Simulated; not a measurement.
Ti (P6/mmm, No. 191): coordinates from a relaxation with DFT, PBE, plane waves (420 eV) with PAW, scalar-relativistic; the starting structure was generated, so it need not be a known form of this composition.

```
Ti
1.0
     4.58036    0.00000    0.00000
    -2.29018    3.96671    0.00000
     0.00000    0.00000    2.83046
Ti
3
Direct
  0.00000 0.00000 0.00000
  0.33333 0.66667 0.50000
  0.66667 0.33333 0.50000
```

What will a dark-field STEM-like image along [102] show? The image is simulated as a sum over atoms of Z^1.7, blurred by a 0.64 Å probe (no channelling). The probe carries 15 % of its weight in a tail 2.5 times as wide. The display is stretched by a gamma of 0.8; percentages refer to the linear signal. Shot noise was added.

The columns repeat on a rectangular net of 1.78 × 3.97 Å (plane group p2mm). All columns are alike (Ti). The shortest distance between visible columns is 1.32 Å in projection. Along the beam the structure repeats every 7.28 Å (by the cell; the image doesn't show it).

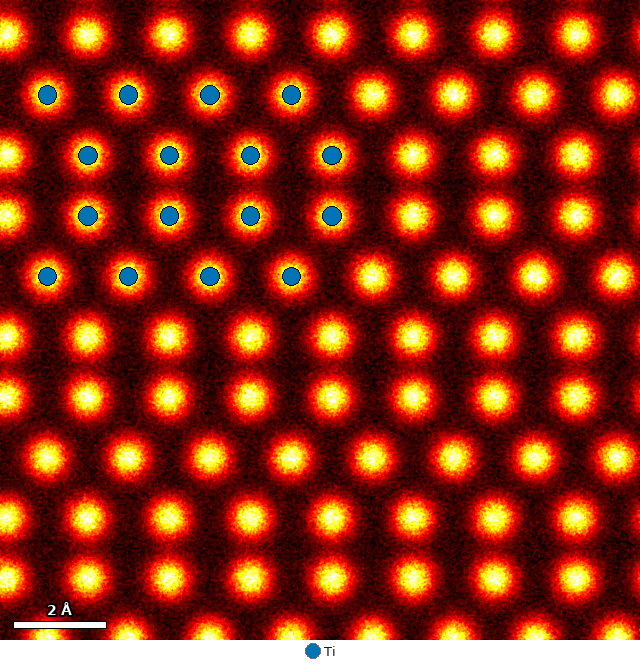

The simulated image, with the columns of the model marked in one corner.

A run of the PBE relaxation behind this (3 atoms in its input) took 41 s of wall time on 2 threads of Arm Neoverse V1, with a peak memory of 0.41 GiB. The command was `dft run input.yaml --threads 2 --pin off --max-ram 6144MiB --backend cpu --events-out ev --progress --plain --runs-dir out`. The host was shared with other jobs. The program was a development build.
